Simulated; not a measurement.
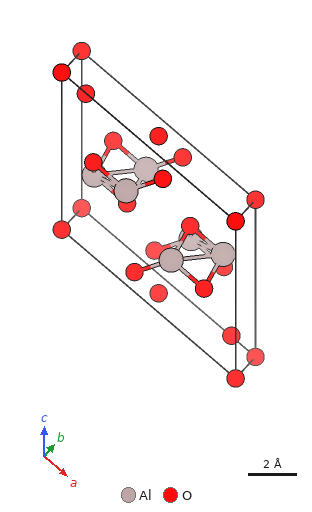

This is the input geometry for a relaxation of crystalline Al2O5 (a generated structure, set up in C2/m) (coarse preliminary run). A ball-and-stick model of the conventional cell (2 times the calculation's cell), seen slightly off an axis. Lengths and directions refer to the drawn axes.

Level of theory: DFT PBE, scalar-relativistic, plane waves, PAW.

Input
```yaml
crystal:
  lattice:
    - [4.8674203339, -1.4473032671, 0.0]
    - [4.8674203339, 1.4473032671, 0.0]
    - [-4.3034049624, 0.0, 5.6264240495]
  atoms:
    - { symbol: Al, position: [0.37049554, 0.37049554, 0.59810599] }
    - { symbol: Al, position: [0.62950446, 0.62950446, 0.40189401] }
    - { symbol: O, position: [0.58145532, 0.58145532, 0.87374735] }
    - { symbol: O, position: [0.41854468, 0.41854468, 0.12625265] }
    - { symbol: O, position: [0.0, 0.0, 0.0] }
    - { symbol: O, position: [0.18147808, 0.18147808, 0.59993166] }
    - { symbol: O, position: [0.81852192, 0.81852192, 0.40006834] }
basis:
  ecutwfc: 420
kpoints:
  mp_grid: { grid: [8, 8, 4] }
hamiltonian:
  xc: pbe
scf:
  occupations: { method: gaussian, width: 0.1 }
output:
  forces: true
  stress: true
  eigenvalues: true
relax:
  adjacent_minimum: "off"
  f_tol: 0.05
  max_steps: 80
  cell: { stress_tol: 0.5 }
```

Launched with:
```bash
dft run input.yaml --threads 4 --pin off --max-ram 12288MiB --backend cpu --events-out ev --progress --plain --runs-dir out
```

> Predict the outcome.

The largest moves relative to the cell, 0.71 Å, are those of O6 and O7. O6 goes along [−1 0 −3]. By element the largest moves are O 0.71 Å, Al 0.42 Å. The volume changes by +13.6 %, with a 9.735 → 10.739 Å (+10.3 %), b 2.895 → 3.019 Å (+4.3 %), c 7.083 → 7.966 Å (+12.5 %), β 127.4° → 135.8°. Among the contacts that change: Al1–Al2 2.360 → 2.666 Å, Al1–O7 1.859 → 1.778 Å, Al1–O6 1.848 → 1.896 Å, Al1–O3 1.777 → 1.791 Å. Among the angles between lasting bonds that change: O3–Al1–O6 118.9° → 138.7°, O6–Al1–O7 100.9° → 87.0°, Al1–O7–Al2 79.1° → 93.0°. The space group stays C2/m (No. 12). After 12 accepted moves (15 points after the start) the energy has fallen by 341 meV per atom. The largest force component goes from 3.3 to 0.047 eV/Å. The pressure goes from −2.20 to 0.02 GPa. The SCF was repeated 3 times at an unchanged geometry on a basis and grid sized afresh for the cell, which shifted the energy by 6.9 meV per atom at most.

Step by step:

```json
{"step": "0", "E − E(0), meV/atom": "0.00", "largest force component, eV/Å": "3.2596", "pressure, GPa": "-2.20", "volume, Å³/atom": "11.325", "note": ""}
{"step": "1", "E − E(0), meV/atom": "-236.61", "largest force component, eV/Å": "1.6657", "pressure, GPa": "-3.09", "volume, Å³/atom": "11.772", "note": ""}
{"step": "2", "E − E(0), meV/atom": "-303.64", "largest force component, eV/Å": "0.5631", "pressure, GPa": "0.71", "volume, Å³/atom": "12.255", "note": ""}
{"step": "3", "E − E(0), meV/atom": "-317.94", "largest force component, eV/Å": "0.3131", "pressure, GPa": "1.86", "volume, Å³/atom": "11.938", "note": ""}
{"step": "4", "E − E(0), meV/atom": "-324.32", "largest force component, eV/Å": "0.2317", "pressure, GPa": "-0.88", "volume, Å³/atom": "12.335", "note": ""}
{"step": "5", "E − E(0), meV/atom": "-327.40", "largest force component, eV/Å": "0.0836", "pressure, GPa": "0.09", "volume, Å³/atom": "12.028", "note": ""}
{"step": "6", "E − E(0), meV/atom": "-327.66", "largest force component, eV/Å": "0.0677", "pressure, GPa": "0.27", "volume, Å³/atom": "12.074", "note": ""}
{"step": "7", "E − E(0), meV/atom": "-328.18", "largest force component, eV/Å": "0.0208", "pressure, GPa": "0.00", "volume, Å³/atom": "12.116", "note": ""}
{"step": "8", "E − E(0), meV/atom": "-335.06", "largest force component, eV/Å": "0.0247", "pressure, GPa": "0.84", "volume, Å³/atom": "12.116", "note": "same geometry, new basis"}
{"step": "9", "E − E(0), meV/atom": "-335.95", "largest force component, eV/Å": "0.0334", "pressure, GPa": "0.31", "volume, Å³/atom": "12.366", "note": ""}
{"step": "10", "E − E(0), meV/atom": "-334.29", "largest force component, eV/Å": "0.1736", "pressure, GPa": "0.15", "volume, Å³/atom": "12.692", "note": ""}
{"step": "11", "E − E(0), meV/atom": "-335.49", "largest force component, eV/Å": "0.0208", "pressure, GPa": "0.05", "volume, Å³/atom": "12.600", "note": ""}
{"step": "12", "E − E(0), meV/atom": "-339.12", "largest force component, eV/Å": "0.0201", "pressure, GPa": "0.26", "volume, Å³/atom": "12.600", "note": "same geometry, new basis"}
{"step": "13", "E − E(0), meV/atom": "-339.56", "largest force component, eV/Å": "0.0281", "pressure, GPa": "0.25", "volume, Å³/atom": "12.767", "note": ""}
{"step": "14", "E − E(0), meV/atom": "-339.23", "largest force component, eV/Å": "0.0467", "pressure, GPa": "-0.10", "volume, Å³/atom": "12.870", "note": ""}
{"step": "15", "E − E(0), meV/atom": "-341.40", "largest force component, eV/Å": "0.0469", "pressure, GPa": "0.02", "volume, Å³/atom": "12.870", "note": "same geometry, new basis"}
```

The structure at the end:

```
Al O
1.0
     5.35151   -1.50940   -0.43642
     5.35151    1.50940   -0.43642
    -5.23587    0.00000    6.00333
Al O
2 5
Cartesian
  0.7134 0.0000 3.6656
  4.7538 0.0000 1.4649
  1.3422 0.0000 5.3425
  4.1249 0.0000 -0.2120
  0.0000 0.0000 0.0000
  -0.9583 0.0000 2.7701
  6.4255 0.0000 2.3604
```

After the run, drawn alike:

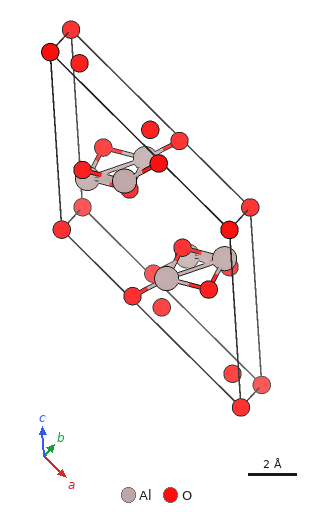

Limits of the set-up: without a dispersion correction the spacing of layers or molecules that only dispersion holds together is unreliable.

Cost: the PBE cell relaxation behind this (7 atoms in its input) took 84 s of wall time on 4 threads of Intel Xeon at 2.5 GHz (Skylake/Cascade Lake), with a peak memory of 0.51 GiB. The host was shared, so the time is rough. The program was a development build.
